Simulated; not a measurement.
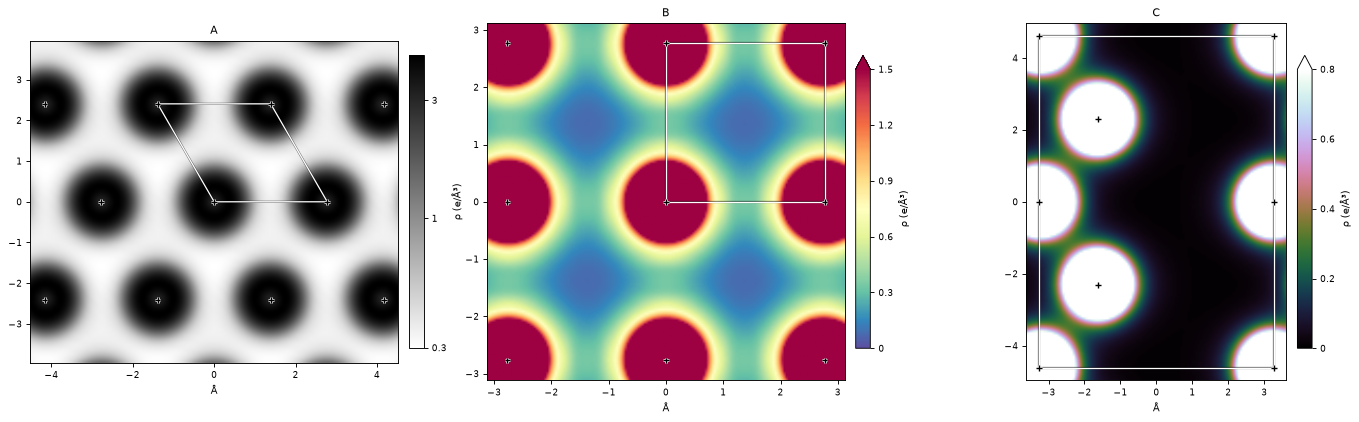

The valence pseudo-density of 3 systems, each on a plane through atoms (crosses mark nuclei in the plane).

Theory: DFT, LDA (PW92), plane waves (420 eV) with PAW, scalar-relativistic.

System 1: Hg, the (110) plane of the conventional cell. Space group Fd-3m; set up as Hg, diamond; a generated structure, not necessarily the stable one; changed on purpose from its base cell (volume × 1.04).

System 2: Se, the (001) plane of the conventional cell. Space group Pm-3m; set up as Se, simple cubic; a generated structure, not necessarily the stable one; a base cell at its own volume.

```
Se
1.0
     2.76947    0.00000    0.00000
     0.00000    2.76947    0.00000
     0.00000    0.00000    2.76947
Se
1
Direct
  0.00000 0.00000 0.00000
```

System 3: Ta, the (001) plane of the conventional cell. Space group P6₃/mmc; set up as Ta, dhcp; a generated structure, not necessarily the stable one; changed on purpose from its base cell (volume × 0.92); computed pressure about 20 GPa in this cell.

```yaml
crystal:
  lattice:
    - [2.77826, 0.00000, 0.00000]
    - [-1.38913, 2.40604, 0.00000]
    - [0.00000, 0.00000, 9.75276]
  atoms:
    - { symbol: Ta, position: [0.00000, 0.00000, 0.00000] }
    - { symbol: Ta, position: [0.00000, 0.00000, 0.50000] }
    - { symbol: Ta, position: [0.33333, 0.66667, 0.25000] }
    - { symbol: Ta, position: [0.66667, 0.33333, 0.75000] }
```

Which map belongs to which system?

Panel A is system 3, Ta: the plane holds Ta. Ta–Ta (2.78 Å): ρ at the midpoint is about 0.35 e/Å³. Panel B is system 2, Se: the plane holds Se. Se–Se (2.77 Å): the density is about 0.34 e/Å³ at the midpoint. Panel C is system 1, Hg: the plane holds Hg. Hg–Hg (2.83 Å): ρ is about 0.31 e/Å³ halfway.

Timing: 3 timed runs behind this needed 0.82 to 3 s of wall time each, on 2 threads (processor not recorded). The program was a development build.
